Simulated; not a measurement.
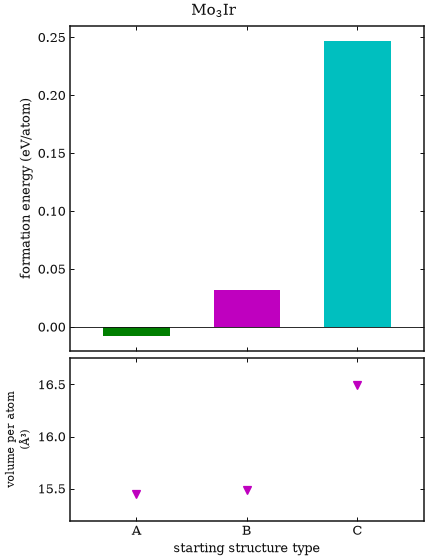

The plot gives the computed formation energy of each starting structure type, with the volume per atom below, for Mo₃Ir. The labels are replaced by letters. In alphabetical order the cases are: Cu3Au (L1_2); Na3As type; TiAl3 (D0_22).

How it was computed, with an electronic-structure code: a formula put on the sites of a structure type, uncorrected energy per atom over the elements' standard states (H N O F Cl as gases), plane-wave PAW DFT, cell and atoms relaxed at 0 K and 0 GPa, spin start parallel or as listed, metals to 4 meV/atom. Level: PBE, no spin polarisation.

wave cutoff 420 eV.

The names give the starting types; a cell can relax into another structure.

Which letter stands for which starting structure type?

Answer. A: Cu3Au (L1_2) (−0.008 eV/atom); B: TiAl3 (D0_22) (0.032 eV/atom); C: Na3As type (0.247 eV/atom).

Time and hardware: 3 timed runs behind this (PBE cell relaxation; inputs of 4 to 8 atoms) needed 30 s to 3.6 min of wall time each, on one thread of Intel Xeon Platinum 8488C (Sapphire Rapids). The hosts were shared, so the times are rough. The program was a development build.
